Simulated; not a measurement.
System: Fe$_{2}$Co.

```xyz
12
Lattice="2.8366 0.0000 0.0000 0.0000 4.0379 0.0000 0.0000 0.0000 12.0650" Properties=species:S:1:pos:R:3 pbc="T T T"
Fe    1.4183    0.0000    2.0005
Fe    0.0000    2.0190    2.0005
Fe    0.0000    0.0000    8.0330
Fe    1.4183    2.0190    8.0330
Fe    0.0000    0.0000    4.0320
Fe    1.4183    2.0190    4.0320
Fe    1.4183    0.0000   10.0645
Fe    0.0000    2.0190   10.0645
Co    0.0000    0.0000    0.0000
Co    1.4183    2.0190    0.0000
Co    1.4183    0.0000    6.0325
Co    0.0000    2.0190    6.0325
```

Space group Fmmm; a structure generated by program, which may or may not match a known phase; spin-polarised.

Theory: DFT PBE, scalar-relativistic, plane waves, PAW.

> What will maps of the valence pseudo-density, electron localisation function and spin density show?

Fe–Co (2.45 Å): ρ is about 0.35 e/Å³ halfway; the ELF is about 0.25 at the midpoint (no localised pair shows between them).
Fe–Fe (2.48 Å): ρ at the midpoint is about 0.34 e/Å³; the ELF is about 0.25 at the midpoint (no shared electron pair shows on this line).
The largest spin moments sit on Fe: +2.6 μB (×8); Co: +1.9 μB (×4) in one cell of 12 atoms: parallel main moments (a ferromagnetic arrangement) in this solution. The cell of the calculation (3 atoms) carries 6.8 μB of net spin moment.

> Metal or insulator at this level of theory?

It is gapless in this calculation (a metal or semimetal).

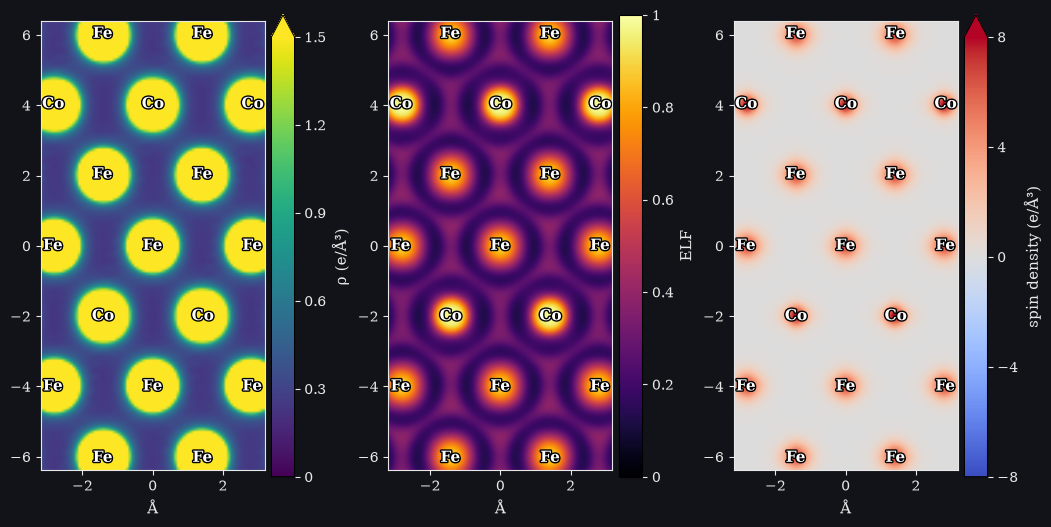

Computed valence pseudo-density, electron localisation function and spin density on the (010) plane of the conventional cell, in this order. 

The density is the valence pseudo-density of a PAW calculation; it isn't the true density close to the nuclei.

The PBE cell relaxation behind this (3 atoms in its input) took 11 min (wall time) on one thread of Intel Xeon 6975P-C (Granite Rapids), with a peak memory of 2.1 GiB. Command: `dft run input.yaml --threads 1 --pin off --max-ram 3072MiB --backend cpu --events-out ev --progress --plain --runs-dir out`. The host was shared with other jobs. The program was a development build.
